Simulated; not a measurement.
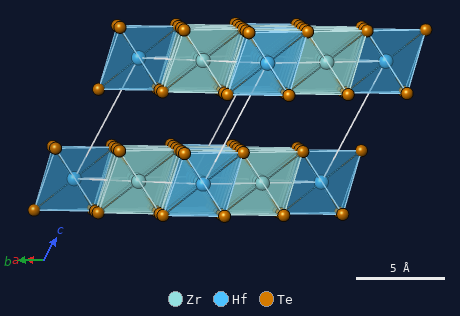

Crystalline HfZr3Te8 (a generated structure, set up in C2/m), before the relaxation. The picture is a polyhedral view of the conventional cell (2 times the calculation's cell), seen from a free direction. Lengths and directions refer to the drawn axes.

The calculation used DFT PBE, scalar-relativistic, plane waves, PAW.

Input
```yaml
crystal:
  lattice:
    - [6.8916896295, -3.9804373754, 0.0]
    - [6.8916896295, 3.9804373754, 0.0]
    - [-6.8847334471, 0.0, 7.0429887285]
  atoms:
    - { symbol: Zr, position: [0.5, 0.5, 0.0] }
    - { symbol: Zr, position: [0.5, 0.0, 0.0] }
    - { symbol: Zr, position: [0.0, 0.5, 0.0] }
    - { symbol: Hf, position: [0.0, 0.0, 0.0] }
    - { symbol: Te, position: [0.2058764504, 0.2058764504, 0.7449024286] }
    - { symbol: Te, position: [0.7076338921, 0.7076338921, 0.7461227288] }
    - { symbol: Te, position: [0.707644858, 0.2042149021, 0.7461004508] }
    - { symbol: Te, position: [0.2042149021, 0.707644858, 0.7461004508] }
    - { symbol: Te, position: [0.292355142, 0.7957850979, 0.2538995492] }
    - { symbol: Te, position: [0.7957850979, 0.292355142, 0.2538995492] }
    - { symbol: Te, position: [0.7941235496, 0.7941235496, 0.2550975714] }
    - { symbol: Te, position: [0.2923661079, 0.2923661079, 0.2538772712] }
basis:
  ecutwfc: 420
kpoints:
  mp_grid: { grid: [6, 6, 6] }
hamiltonian:
  xc: pbe
scf:
  occupations: { method: gaussian, width: 0.1 }
output:
  forces: true
  stress: true
  eigenvalues: true
relax:
  adjacent_minimum: "off"
  f_tol: 0.01
  max_steps: 80
  cell: { stress_tol: 0.05 }
```

Command:
```bash
dft run input.yaml --threads 4 --pin off --max-ram 8192MiB --backend cpu --events-out ev --progress --plain --runs-dir out
```

> What does the optimiser find from here?

The largest moves relative to the cell, 0.007 Å, are those of 8 atoms (Te5, Te6, Te7, Te8 and others). Te12 goes along [−1 0 −3]. Zr and Hf stay in place. The volume changes by +0.2 %, with a 13.783 → 13.755 Å (−0.2 %), b 7.961 → 7.942 Å (−0.2 %), c 9.849 → 9.876 Å (+0.3 %), β 134.3° → 134.1°. The space group stays C2/m (No. 12). After 3 accepted moves (4 points after the start) the energy has fallen by 0.1 meV per atom. Largest force component: 0.0096 eV/Å at the start, 0.0017 eV/Å at the end. The pressure goes from −0.05 to 0.00 GPa. The SCF was repeated once at an unchanged geometry on a basis and grid sized afresh for the cell, which shifted the energy by less than 0.05 meV per atom at most. The run took 8.1 min on 4 threads of Intel(R) Xeon(R) Processor @ 2.50GHz (Skylake/Cascade Lake) (shared host), peak memory 2.6 GiB.

Final geometry:

```xyz
12
Lattice="6.8777 -3.9710 -0.0022 6.8777 3.9710 -0.0022 -6.8730 0.0000 7.0918" Properties=species:S:1:pos:R:3 pbc="T T T"
Zr    0.0047    0.0000    7.0896
Zr   10.3165    1.9855   -0.0033
Zr   10.3165   -1.9855   -0.0033
Hf    6.8824    0.0000    7.0874
Te   -2.2886    0.0000    5.2886
Te    4.6038    0.0000    5.2949
Te    1.1432   -1.9982    5.2960
Te    1.1432    1.9982    5.2960
Te    5.7391    1.9982    1.7914
Te    5.7391   -1.9982    1.7914
Te    9.1709    0.0000    1.7988
Te    2.2786    0.0000    1.7925
```

Limits of the set-up: without a dispersion correction the spacing of layers or molecules that only dispersion holds together is unreliable.
